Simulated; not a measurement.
## Electronic structure of PrBr₃ in real space

```
CELL_PARAMETERS angstrom
14.61522 0.00000 0.24114
0.00000 5.92909 0.00000
-1.48445 0.00000 7.43521
ATOMIC_POSITIONS crystal
Pr 0.18821 0.36049 0.51116
Pr 0.68821 0.86049 0.51116
Pr 0.18821 0.63951 0.01116
Pr 0.68821 0.13951 0.01116
Br 0.18823 0.11466 0.15537
Br 0.68823 0.61466 0.15537
Br 0.18823 0.88534 0.65537
Br 0.68823 0.38534 0.65537
Br 0.32770 0.59149 0.34014
Br 0.82770 0.09149 0.34014
Br 0.32770 0.40851 0.84014
Br 0.82770 0.90851 0.84014
Br 0.04883 0.59154 0.24362
Br 0.54883 0.09154 0.24362
Br 0.04883 0.40846 0.74362
Br 0.54883 0.90846 0.74362
```

Space group Cc; a structure generated by program, which may or may not match a known phase; changed on purpose from its base cell (the structure that the rattled cell fell into); computed without spin polarisation; no Hubbard U on the f states and no spin–orbit coupling.

These are results of DFT PBE, scalar-relativistic, plane waves, PAW; 4f electrons in the core of a trivalent norm-conserving potential, not measurements.

Core electrons are replaced by pseudopotentials, and the valence fields are smoothed inside the atomic spheres.

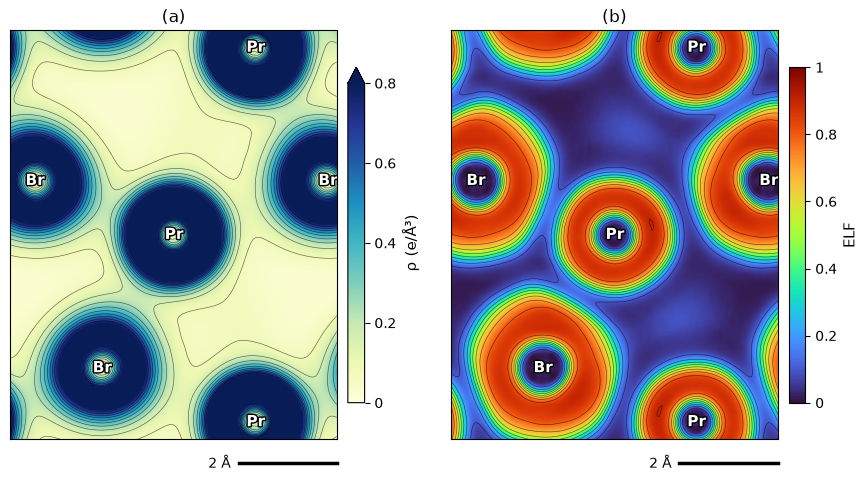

Figure 1. (a) valence electron density; (b) electron localisation function on the (100) plane of the conventional cell.

Question: Describe what can be read from this map.

Answer: Atoms in the plane: Pr and Br. Pr–Br (3.02 Å): the density is about 0.21 e/Å³ at the midpoint; the ELF is about 0.20 at the midpoint (no localised pair shows between them). Pr–Br (3.07 Å): ρ at the midpoint is about 0.2 e/Å³; the ELF is about 0.20 at the midpoint (no localised pair shows between them). Pr–Br (3.30 Å): ρ is about 0.12 e/Å³ halfway; the ELF is about 0.15 at the midpoint (no localised pair shows between them). Between the atoms the lowest density in this plane is 0.02 e/Å³. The features right at Pr lie inside the core regions, where the map follows smoothed inner orbitals and isn't to be read closely.

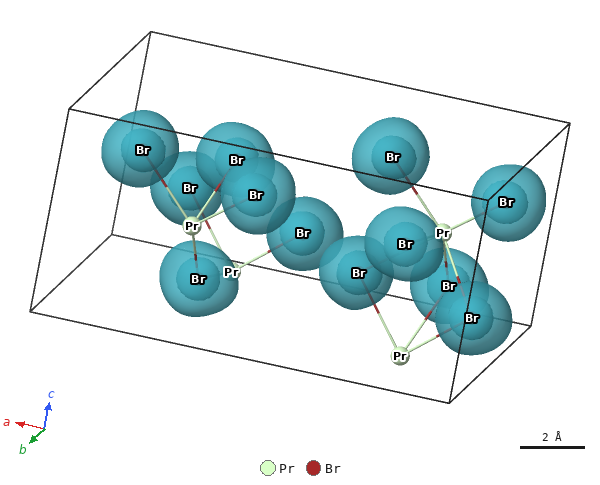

Figure 2. Isosurface of the electron localisation function at 0.8 (cyan), seen at an oblique angle. Only the valence region is drawn (cores and ρ < 0.01 e/Å³ removed). Sticks mark near contacts.

Question: What do the ELF domains correspond to?

Answer: The ELF exceeds this value in twelve regions wrapped around Br (the valence shell of each), counted in one cell of 16 atoms. Any copies at cell faces, edges or corners count once. Along the contacts the grid gives the following. Pr–Br (2.94 Å): the ELF is about 0.25 at the midpoint (no shared electron pair shows on this line).

Question: Metal or insulator at this level of theory?

Answer: It is gapped, with a Kohn–Sham gap of 3.1 eV at the computed k-points, an upper bound to the gap of this method.

Cost: the PBE cell relaxation behind this (8 atoms in its input) took 8 min on one thread of Intel Xeon at 2.7 GHz, with a peak memory of 0.91 GiB. Command: `dft run input.yaml --threads 1 --pin off --max-ram 2560MiB --backend cpu --events-out ev --progress --plain --runs-dir out`. The host was shared, and the program was a development build.
